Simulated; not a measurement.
## Molecular dynamics, with input and output: C₁₁H₁₂O₁₆ (part 2 of 2)

C₁₁H₁₂O₁₆ (disordered cell, 39 atoms in the cell); DFT LDA, scalar-relativistic, plane waves, PAW, no spin polarisation; cutoff 420 eV, 1×1×1 k-mesh, Fermi–Dirac smearing of 0.05 eV. It belongs to a series of runs on one base structure; here: dynamics from the start.

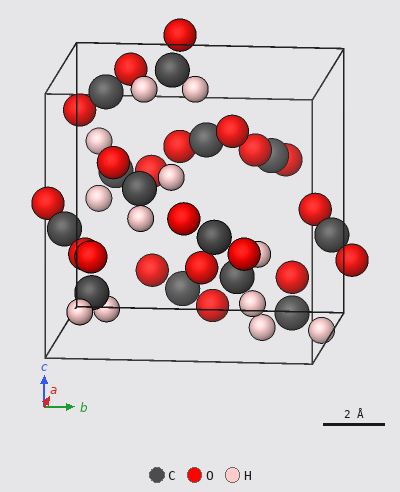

The geometry at step 126 of the log (spheres-only view of the cell of the calculation, seen at an oblique angle).

```
automatic band count: iteration 1 solves 90 bands in place of 115: the levels show a gap, and the empty bands left out lie too high to hold charge; the band table lists the
[...]
--- Per-component energies (eV) ---
  E_band       = -1661.134401
  E_kinetic    = 3887.565955
  E_local      = -14331.757166  (includes V_loc(G=0)·N_el)
  E_nonlocal   = 1145.705656
  E_hartree    = 5267.852103
  E_xc         = -1739.579916
  E_vxc        = -2215.482352  (∫ρ·V_xc dr)
  E_paw        = -3372.524072  (= ΣΔE_a)
  E_vpaw       = -682.897017  (= ΣTr[D̂ρ^β])
  E_aug_tail   = 0.024678  (compensation charges beyond the density's cutoff)
  E_ewald      = -2582.961530
  E_core_change = 2.241901  (= ΣΔE_core)
  E_smearing   = -0.000000  (= −TS)
  E_closure    = 0.000000  (closes the sum)
  Σ components = -11723.432389   (vs F -11723.432389, Δ=0.00e0)
--- Forces (eV/Å), atoms counted from 1 ---
  atom   1  C      0.59376796    -0.43995274     2.03209318
  atom   2  O     -0.35813439     0.06649950    -0.79838190
  atom   3  O     -0.33738609     0.40393545    -1.52861271
  atom   4  C      1.96753833    -2.46368987    -0.44984169
  atom   5  O     -2.11642446     2.14651853     0.25963685
  atom   6  O      0.01208623     0.54402530     0.25057906
  atom   7  C     -1.13052018     1.34030943    -0.82493528
  atom   8  O      1.44420291     0.27088308    -1.12813435
  atom   9  O     -0.42874048    -1.74866443     2.34580598
  atom  10  C     -0.45223715    -0.24759682    -2.05088611
  atom  11  O      0.83533838     0.27652832     1.17174585
  atom  12  O      0.10176514    -0.20183103     0.99933648
  atom  13  C     -3.73216296    -5.87826942    -2.12489066
  atom  14  O      1.39665523     2.70591443     1.16417200
  atom  15  O      2.03671029     3.14380502     0.94810968
  atom  16  O      0.89535321    -0.94417232     1.29021461
  atom  17  C     -1.12043067     1.45163084    -2.14971820
  atom  18  H     -0.36554749    -0.36303569     0.91292785
  atom  19  H      0.43969882    -0.37887982    -0.28878917
  atom  20  O     -0.45404785     3.23913227    -1.12632346
  atom  21  C     -0.14088343    -3.06300076     1.15643203
  atom  22  H     -0.30548556     0.23637301     0.21292745
  atom  23  H      0.97302966    -0.38988010    -0.21831532
  atom  24  O      0.08661796     0.04962311     0.61989302
  atom  25  C     -2.27277835     1.96125197    -0.58255710
  atom  26  H      1.00643521    -1.69642303     0.50420574
  atom  27  H      1.27403723    -0.15114642    -0.56723545
  atom  28  O      2.17826478    -1.23540051     3.19636618
  atom  29  C     -1.08533849     1.40756727    -3.71125149
  atom  30  H     -0.02463238     0.82147000     0.54111283
  atom  31  H     -0.59744700    -0.49098734     0.00208857
  atom  32  O     -2.16757033     1.74020173    -2.41455611
  atom  33  C      2.11647535    -1.44301817     2.42993206
  atom  34  H      0.19584403    -0.40628370     0.52136139
  atom  35  H     -0.14915240     0.03442682    -0.66844323
  atom  36  O     -0.60101557     0.92090580    -0.29410280
  atom  37  C     -0.98957595    -0.46394113     2.53194913
  atom  38  H      0.87101023    -1.10850634    -1.60996257
  atom  39  H      0.40451168     0.35356744    -0.55400579
  max |Σ_I F_I| component: 1.69e-4 eV/Å
--- MD trajectory: 210 steps, t = 0.0 → 157.5 fs ---
  final state: T = 758.5 K   F+E_penalty+E_count = -11723.43238907 eV   E_kin = 3.823706 eV
```

## Trajectory as extended XYZ (Å, eV, eV/Å), 6 of the 211 frames kept, from step=0 to step=210
```
39
Lattice="8.8621 0.0000 0.0000 0.0000 8.8621 0.0000 0.0000 0.0000 8.8621" Properties=species:S:1:pos:R:3:forces:R:3 step=0 time_fs=0.0 energy=-11725.67775 temperature=682.1
C     0.1619    4.5911    2.7777   -0.0351  -0.0101  -0.1368
O     0.1252    5.6911    2.3989    0.0324  -0.1362   0.1274
O     0.2029    3.4977    3.1664   -0.0146   0.1782   0.0090
C     0.9976    7.3661    6.7790    0.0350  -0.0054  -0.0509
O     1.8472    6.7072    7.2288   -0.3183   0.2421  -0.1470
O     0.1482    8.0336    6.3421    0.3148  -0.2140   0.2297
C     4.6696    0.2990    3.3315   -0.0622  -0.0820   0.0001
O     4.7155   -0.6402    4.0140    0.0406   0.0855  -0.0240
O     4.6317    1.2261    2.6307    0.0526  -0.0073   0.0292
C     3.8015    4.8145    6.6231   -0.0251   0.0171  -0.0157
O     3.0529    4.1047    6.0850    0.1697   0.1517   0.1426
O     4.5596    5.5182    7.1574   -0.1389  -0.1710  -0.1329
C     4.1493    1.6363    7.5261    0.0085   0.0040  -0.0295
O     4.7052    2.5610    7.9733   -0.2719  -0.5066  -0.2560
O     3.5887    0.7104    7.0929    0.2254   0.4591   0.2580
O     2.2726    8.3564    2.4009   -0.1607  -0.1484  -0.4007
C     1.9379    8.0546    1.2851    0.1874   0.0664   0.1537
H     0.9803    7.5013    1.0786    0.0584   0.0546   0.0886
H     2.5792    8.2850    0.3828   -0.0965   0.0015   0.1552
O     5.1268    4.6615    2.2430    0.2941   0.4506  -0.2375
C     5.7070    5.4721    1.5556   -0.1055  -0.1613   0.3179
H     6.4693    6.1924    1.9820   -0.1924  -0.2743  -0.1039
H     5.4754    5.5784    0.4682    0.0140   0.0351  -0.0217
O     6.2724    1.9989    5.1237    0.0673   0.4822  -0.3984
C     6.2994    2.9976    4.4299   -0.0731  -0.3144  -0.0547
H     6.9403    3.8710    4.7523   -0.1348  -0.1041  -0.1422
H     5.7155    3.0966    3.4593    0.2762  -0.0728   0.6115
O     7.5615    4.0810    9.3756    0.0338  -0.0851  -0.1166
C     7.2373    3.5990    8.3208   -0.2418   0.2495   0.0026
H     6.6443    4.1701    7.5590    0.1078  -0.1086   0.1148
H     7.3952    2.5113    8.0869    0.0752  -0.0306   0.0452
O     7.8883    1.2814    1.5755    0.0054  -0.0899  -0.3112
C     8.0507    0.8087    0.4832   -0.0003  -0.0576   0.3490
H     7.2198    0.3398   -0.1124    0.0128   0.0750   0.0125
H     9.0738    0.7547    0.0056   -0.0254   0.0602  -0.0319
O    -0.2280    3.5484    6.3299   -0.0437  -0.1146  -0.1267
C    -0.1734    2.3790    6.0241    0.1298  -0.1196  -0.0135
H     0.1128    2.0340    4.9939   -0.1319   0.1698   0.2402
H    -0.3386    1.5721    6.7902   -0.0689   0.0311  -0.1352
39
Lattice="8.8621 0.0000 0.0000 0.0000 8.8621 0.0000 0.0000 0.0000 8.8621" Properties=species:S:1:pos:R:3:forces:R:3 step=42 time_fs=31.5 energy=-11724.20045 temperature=634.8
C     0.0689    4.6748    2.5453    0.8365   1.7952  -1.4784
O     0.1625    5.7058    1.9794   -0.1848  -0.9198   1.2911
O     0.0753    3.6418    3.0503   -0.2386  -0.5474   0.8267
C     0.8354    7.4955    6.7579   -1.2548   0.6109   0.2010
O     1.7073    6.7955    7.1255   -1.2045   1.1256  -0.7534
O    -0.0900    8.1984    6.4702    2.5531  -1.8776   0.5837
C     4.6909    0.1539    3.3292    0.6549  -1.3920   2.8325
O     4.8078   -0.6156    4.2294   -0.5411   1.2385  -2.1805
O     4.6777    1.0002    2.5425   -0.1036   0.1671  -0.7180
C     3.7829    4.9797    6.4721   -1.2489  -1.1364  -0.2578
O     2.9832    4.1941    6.1819   -0.2493  -0.3499  -0.2171
O     4.5687    5.7428    6.7947    1.5483   1.3943   0.5495
C     4.0846    1.5386    7.6837   -1.1817  -2.9904  -0.2127
O     4.7114    2.3734    8.1962   -0.3321   0.0296  -0.6186
O     3.4783    0.5727    7.3006    1.5173   3.0544   0.7349
O     2.2965    8.2353    2.4127    0.6479   0.2727   0.3690
C     2.0127    8.0607    1.2645   -0.4309   0.2635  -0.4367
H     1.2191    7.3152    1.0621   -0.1491  -0.2190  -0.5315
H     2.4515    8.6450    0.3753   -0.0293  -0.3441   0.6585
O     5.1997    4.6388    2.1503    0.2259   0.4047  -0.3060
C     5.7855    5.5232    1.5766    0.3588   0.0768   0.4054
H     6.5178    6.2176    2.1692   -0.7391  -0.5354  -0.8714
H     5.6314    5.7002    0.4438    0.2037   0.0540   0.8658
O     6.3438    1.8618    5.1259    0.2656   0.0875  -1.1019
C     6.4487    2.8069    4.3731   -0.7154   0.6667   0.0779
H     6.3460    3.8383    4.8447    0.3018  -0.1534  -0.4428
H     6.5399    2.8226    3.2071   -0.0050  -0.5972   1.3379
O     7.7981    3.9939    9.5017   -0.6681  -0.6109  -1.5012
C     7.2507    3.6782    8.4628    0.7719  -1.1370   1.7185
H     6.5148    4.3464    8.0518   -0.7175   0.7262  -1.0563
H     7.2953    2.6203    8.0278    0.1594   0.5414   0.2139
O     8.0251    1.3298    1.6068   -1.3017  -1.0101  -1.8247
C     7.8485    0.8457    0.4974    0.6706  -0.7480   0.8602
H     6.9830    0.0772    0.0757    1.0787   1.6895   1.1623
H     8.7172    0.9439   -0.2261   -0.4354  -0.0252  -0.1310
O    -0.1081    3.4454    6.3201    0.6926  -1.2815  -1.1023
C     0.0950    2.2662    6.0501   -1.2424   1.4195   0.5561
H     0.2915    1.8030    5.0247    0.1848   0.7461   0.5362
H    -0.1073    1.5543    6.8785    0.3015  -0.4890  -0.0391
39
Lattice="8.8621 0.0000 0.0000 0.0000 8.8621 0.0000 0.0000 0.0000 8.8621" Properties=species:S:1:pos:R:3:forces:R:3 step=84 time_fs=63.0 energy=-11723.35889 temperature=603.0
C     0.1482    4.5740    2.3301   -0.0215   3.6519  -1.3240
O     0.2577    5.6122    1.7905    0.3328  -0.7889   0.2542
O    -0.0263    3.6760    2.9945   -0.0063  -2.6138   1.5647
C     0.6645    7.5001    6.8956   -3.1286   3.2114  -1.1772
O     1.6089    6.8655    6.9400    1.4722  -1.3816   0.4858
O    -0.2468    8.2596    6.7500    1.7400  -2.0711   0.6116
C     4.6885    0.2294    3.4127    0.7503   0.4526  -2.5873
O     4.5922   -0.5584    4.2260   -0.4802  -1.2386   2.3612
O     4.8870    0.8597    2.4521   -0.0966   0.7826   0.2006
C     3.7213    5.0722    6.5705    0.5948  -0.2270   0.4352
O     2.8692    4.2540    6.4729    1.6798   1.7758   0.0523
O     4.6275    5.8315    6.7209   -2.2153  -1.6492  -0.4192
C     4.1214    1.4921    8.0398   -1.6536  -2.7509  -2.6079
O     4.7041    2.3803    8.3930    2.3217   3.7061   2.2145
O     3.5788    0.6315    7.4856   -0.6830  -0.8456   0.3174
O     2.5173    8.1600    2.4212   -1.1190  -0.3996  -2.4651
C     2.0558    7.9668    1.2833    1.9387   1.4485   2.0701
H     1.4145    7.0504    1.1820    0.0540   0.5359  -0.6914
H     2.4067    8.7373    0.4211   -0.9693  -1.5305   1.0622
O     5.3435    4.5885    2.1214   -0.4890  -0.7762   0.4973
C     5.7796    5.6239    1.7427    0.0815   0.7255  -2.0177
H     6.5908    6.1467    2.3228   -0.2554   0.3238  -0.2743
H     5.4231    6.0483    0.6492    0.7067  -0.3034   1.8607
O     6.3201    1.7339    5.1720    0.5603  -1.9863  -0.1549
C     6.6261    2.6280    4.4331   -2.2618   1.2331   1.0304
H     6.3075    3.5749    4.8762    0.6421   1.5513  -0.2467
H     6.8643    2.6405    3.3731    0.6546  -0.7690  -0.7582
O     7.8300    3.8201    9.3891    1.1320   0.0657   1.7332
C     7.1872    3.5987    8.4356   -0.7080  -2.0129  -2.0737
H     6.4885    4.3502    8.0619   -0.6523   0.4371  -0.6459
H     7.2258    2.5695    7.8572   -0.1656   1.1089   0.7270
O     8.1044    1.0313    1.7494   -1.4747  -0.3197  -1.2715
C     7.7156    0.6821    0.6495    0.4637  -0.0175   0.4689
H     6.5974    0.5775    0.2176    1.4721   0.3601   1.1302
H     8.5260    0.3854   -0.0794   -0.4887   0.0449  -0.1879
O     0.0138    3.4248    6.4189    0.0853   0.1275  -1.2432
C     0.1487    2.2738    6.0973   -0.4410  -0.8710   1.0553
H    -0.0019    1.7672    5.0586    0.4718   0.9578   0.8202
H     0.2876    1.5423    6.9729    0.1553   0.0524  -0.8068
39
Lattice="8.8621 0.0000 0.0000 0.0000 8.8621 0.0000 0.0000 0.0000 8.8621" Properties=species:S:1:pos:R:3:forces:R:3 step=126 time_fs=94.5 energy=-11723.70341 temperature=661.7
C     0.2273    4.5362    2.3895   -0.6600  -3.4774   2.1279
O     0.3734    5.5103    1.8182    0.4045   2.0675  -1.1121
O     0.0794    3.5454    3.0130    0.3076   1.4533  -0.7420
C     0.6526    7.4317    6.8352    0.9221  -1.1347   0.1330
O     1.6105    6.7810    6.8211    0.3419   0.1090  -0.0881
O    -0.3293    8.0227    6.8993   -1.1744   1.0216  -0.0990
C     4.8817    0.0688    3.3855   -1.1114   0.4626   1.0760
O     4.4073   -0.4255    4.3253    0.5522  -0.3746  -0.3629
O     5.2521    0.6966    2.4824    0.3066  -0.2519  -0.5811
C     3.5771    4.9295    6.7369    0.0108  -0.1455   0.4983
O     2.6860    4.1534    6.6743    1.8428   1.3852  -0.0341
O     4.4808    5.6822    6.8653   -1.6050  -1.3233  -0.3642
C     4.3070    1.5114    8.1295    1.2171   1.7864   1.9905
O     4.8567    2.2706    8.7987    0.8987   1.3412   0.3094
O     3.7131    0.7087    7.6168   -2.2354  -3.0148  -2.5025
O     2.4342    7.9090    2.4182    0.4140   0.2280   2.4977
C     2.1562    7.9340    1.2763    0.7114   0.6686  -1.6473
H     1.8647    6.9770    0.8244   -0.5872  -0.2043  -0.9085
H     2.3830    8.8855    0.6697   -0.5875  -0.6753  -0.0106
O     5.5087    4.5422    2.0660    0.2963   1.1431  -0.7293
C     5.7261    5.6924    1.7497   -1.2675   0.0240   0.8521
H     6.5273    6.2792    2.3558   -0.5977  -0.2255  -1.0687
H     4.9653    6.2900    1.0040    1.5910  -0.9406   1.0119
O     6.3231    1.5190    5.3622    0.8204   0.7879  -3.1302
C     6.5674    2.3552    4.4638   -0.9995   0.9128   4.2577
H     6.4898    3.4181    4.8794    0.1785  -0.2223  -0.6916
H     6.8449    2.3625    3.4031    0.1071  -1.2843  -0.4960
O     7.8610    3.5487    9.3873   -1.0906  -0.8860  -1.7057
C     7.3002    3.3570    8.3173    1.8775  -0.2762   0.2176
H     6.7882    4.1794    7.7942   -0.5854   0.3049  -0.1108
H     7.4451    2.4057    7.6256   -0.5984   0.9182   1.4116
O     7.9463    0.5804    1.8629    0.4373  -0.1648   1.5350
C     7.6233    0.6508    0.7252   -1.5462   1.4408   0.6545
H     6.7522    1.2412    0.3658   -0.3427   0.0027   0.2717
H     8.1573    0.1884   -0.0328    1.6637  -1.4380  -2.1740
O     0.1600    3.5082    6.3124   -0.4315   0.4899  -0.2487
C     0.2597    2.3171    6.2891    0.7996  -0.5056  -0.4318
H     0.4241    1.7332    5.3161   -0.2097   0.3136   0.6411
H     0.3001    1.7545    7.2642   -0.0714  -0.3163  -0.2463
39
Lattice="8.8621 0.0000 0.0000 0.0000 8.8621 0.0000 0.0000 0.0000 8.8621" Properties=species:S:1:pos:R:3:forces:R:3 step=168 time_fs=126.0 energy=-11723.25931 temperature=641.8
C     0.3659    4.5599    2.4991   -0.9688  -1.2728   0.7564
O     0.4382    5.4449    1.7729    0.4865   1.2958  -0.9447
O     0.1889    3.6698    3.2240    0.3680  -0.0394   0.0058
C     0.5659    7.2076    6.8669    5.1361  -2.1524  -0.7417
O     1.6259    6.6609    6.8067   -2.6219   1.0329   0.5029
O    -0.3770    7.8362    6.8391   -2.5514   1.2693   0.2573
C     4.8741    0.1227    3.3204    1.1110  -0.9095  -0.7991
O     4.5544   -0.5022    4.2683    0.1672   1.4434  -1.7305
O     5.3158    0.6124    2.3192   -1.7160  -0.7704   2.5809
C     3.3858    4.7923    6.8741   -0.8052  -0.5038  -0.6507
O     2.5049    4.0405    6.7188    0.9389   0.2280   0.4985
O     4.2498    5.5559    6.9457    0.4798   0.2213   0.3613
C     4.4039    1.5255    8.2862    1.4017   2.0691  -0.2926
O     4.9904    2.4085    8.8122   -1.3631  -1.4398  -0.1108
O     3.9101    0.7551    7.5795   -0.5011  -0.6368   0.4622
O     2.3836    7.9647    2.3841    0.4895  -0.5097  -0.6580
C     2.2499    8.1587    1.2066   -0.9014   0.4482  -0.3727
H     2.5221    7.3615    0.3337   -0.3168   1.3212   1.3775
H     1.7191    9.1841    0.9415    0.7426  -1.2850  -0.4071
O     5.6217    4.6107    1.9995    0.1421  -3.7465   0.9829
C     5.6199    5.7187    1.6727   -0.6791   4.4768  -0.8713
H     6.5696    6.3870    1.8042   -0.9168  -0.3275  -0.3747
H     4.6005    6.2246    1.2838    1.4886  -0.3420   0.3222
O     6.2057    1.3358    5.3365    0.7566  -0.0129  -0.7419
C     6.5789    2.2563    4.6506   -1.9375   2.6792   2.7208
H     6.3267    3.3795    5.0535    0.5881  -1.5378  -0.5997
H     7.0279    2.3054    3.6815    0.8199  -0.8472  -1.3714
O     7.8929    3.1465    9.2628   -0.3995   0.4534  -0.5433
C     7.3243    3.3160    8.2108    0.8693  -0.4405  -1.1400
H     7.3976    4.2913    7.6534   -0.4271  -0.0621   0.3579
H     6.8775    2.4433    7.5442    0.4370   0.9172   1.0457
O     7.9465    0.3063    2.0248   -0.4945   0.3174   0.5159
C     7.6999    0.6375    0.8941   -0.3774   0.7709   1.1057
H     7.0265    1.4451    0.5116   -0.4705  -0.6947   0.8443
H     8.2929    0.1949    0.1549    1.3906  -1.0839  -2.2813
O     0.1919    3.4813    6.0346    0.3545  -1.8261  -0.0323
C     0.4255    2.3170    6.3200   -1.5920   0.4908  -0.2859
H     0.6041    1.4244    5.6195    0.3252   1.0994  -0.0877
H     0.2026    1.9707    7.3561    0.5469  -0.0933   0.3394
39
Lattice="8.8621 0.0000 0.0000 0.0000 8.8621 0.0000 0.0000 0.0000 8.8621" Properties=species:S:1:pos:R:3:forces:R:3 step=210 time_fs=157.5 energy=-11723.43239 temperature=758.5
C     0.3228    4.5445    2.5072    0.5938  -0.4400   2.0321
O     0.5370    5.3659    1.7214   -0.3581   0.0665  -0.7984
O     0.2470    3.8298    3.4397   -0.3374   0.4039  -1.5286
C     0.5113    7.2466    6.8467    1.9675  -2.4637  -0.4498
O     1.4585    6.5224    6.8511   -2.1164   2.1465   0.2596
O    -0.4731    7.8503    6.7744    0.0121   0.5440   0.2506
C     4.8727   -0.0352    3.1236   -1.1305   1.3403  -0.8249
O     4.4016   -0.4935    4.0922    1.4442   0.2709  -1.1281
O     5.1679    0.5553    2.1213   -0.4287  -1.7487   2.3458
C     3.2119    4.7495    6.8814   -0.4522  -0.2476  -2.0509
O     2.3775    3.9642    6.6280    0.8353   0.2765   1.1717
O     4.0446    5.5591    6.8521    0.1018  -0.2018   0.9993
C     4.3543    1.5877    8.1189   -3.7322  -5.8783  -2.1249
O     4.7840    2.4908    8.6442    1.3967   2.7059   1.1642
O     3.7912    0.6055    7.6929    2.0367   3.1438   0.9481
O     2.4211    8.0497    2.4835    0.8954  -0.9442   1.2902
C     2.2674    8.3168    1.3453   -1.1204   1.4516  -2.1497
H     3.0448    8.2767    0.4854   -0.3655  -0.3630   0.9129
H     1.2558    8.7888    1.0837    0.4397  -0.3789  -0.2888
O     5.8151    4.6622    2.0238   -0.4540   3.2391  -1.1263
C     5.6542    5.8151    1.5647   -0.1409  -3.0630   1.1564
H     6.4370    6.2220    0.8689   -0.3055   0.2364   0.2129
H     4.6902    6.4119    1.8075    0.9730  -0.3899  -0.2183
O     6.2896    1.1265    5.1803    0.0866   0.0496   0.6199
C     6.6032    2.1823    4.7157   -2.2728   1.9613  -0.5826
H     5.9230    3.2094    4.7738    1.0064  -1.6964   0.5042
H     7.3844    2.3364    3.9898    1.2740  -0.1511  -0.5672
O     8.0822    2.9179    8.9268    2.1783  -1.2354   3.1964
C     7.3878    3.4008    8.1284   -1.0853   1.4076  -3.7113
H     7.5386    4.3991    7.6774   -0.0246   0.8215   0.5411
H     6.6734    2.8323    7.5144   -0.5974  -0.4910   0.0021
O     8.2649    0.1749    2.1115   -2.1676   1.7402  -2.4146
C     7.7464    0.6615    1.0728    2.1165  -1.4430   2.4299
H     6.8179    1.2738    0.9693    0.1958  -0.4063   0.5214
H     8.3348    0.4866    0.1544   -0.1492   0.0344  -0.6684
O    -0.1002    3.1670    6.0587   -0.6010   0.9209  -0.2941
C     0.4024    2.1276    6.3346   -0.9896  -0.4639   2.5319
H     0.6343    1.3781    5.6252    0.8710  -1.1085  -1.6100
H     0.4135    1.7695    7.4345    0.4045   0.3536  -0.5540
```

## Results in brief

```tsv
quantity	value
outcome	finished
mean temperature over the second half	649 K
trajectory	210 steps, 157.5 fs
ensemble	nvt_langevin
temperature in the input	700.0 K
time step	0.75 fs
electrons treated	152
potential energy (free energy of the electrons) (last step)	−11723.4324 eV
Fermi energy (last step)	−0.697 eV
largest force (length of the vector) (last step)	7.280 eV/Å
hardware	1 thread of Arm Neoverse V1, 24 GiB of memory available, shared host
wall time	14 min
peak memory	0.54 GiB
```

The input asks for low accuracy. The k-point mesh may be coarse for a cell of this size, so the results may not be converged. So short a trajectory is not equilibrated. The logged temperature at the start can lie below the typed one, since it is counted over all degrees of freedom.
